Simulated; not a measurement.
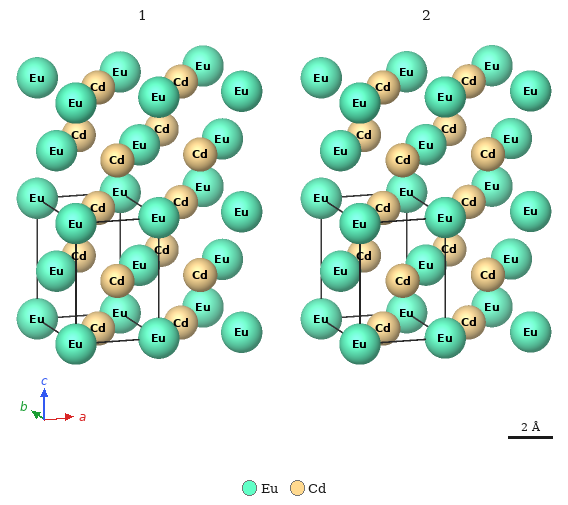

Two geometries of crystalline EuCd (built on the CsCl type): one is the relaxed structure, the other was perturbed away from it. The picture is a spheres-only view of the reduced cell, repeated 2 × 1 × 2 with one cell outlined, seen slightly off an axis. Lengths and directions refer to the drawn axes.

All numbers below come from an electronic-structure code, DFT PBE+U, scalar-relativistic, plane waves, PAW. Set-up: plane-wave cutoff 420 eV; k-point mesh 8 × 8 × 4; occupations gaussian; smearing width 0.05 eV; U Eu 6.0 eV; collinear spin.

> Which is the distorted one, and what does the distortion cost?

Structure 2 is the perturbed one. The cell is strained by +3.0 % along a and none across it (volume +3.0 %), the atoms keeping their fractional coordinates. No relaxation follows. It costs 2.0 meV per atom. The pressure goes from 0.0 to −0.8 GPa. All forces vanish by symmetry. The absolute magnetisation per cell goes from 14.71 to 14.70 μB (net moment 0.00 and 0.00 μB). Some distances before and after: Eu–Eu 3.986 → 3.986 to 4.106 Å, Cd–Eu 3.452 → 3.487 Å. The space group (tolerance 0.01 Å) goes from Pm-3m (No. 221) to P4/mmm (No. 123).

Wall time of the runs with 4 atoms in the input: PBE+U single point, 19 s; PBE+U fixed-volume relaxation, 32 s. They ran on 2 threads of Arm Neoverse V2. Launch command: `dft run input.yaml --threads 2 --pin off --max-ram 2662MiB --backend cpu --events-out ev --progress --plain --runs-dir out`. Each time covers all that its run computed. The hosts were shared, and the program was a development build.
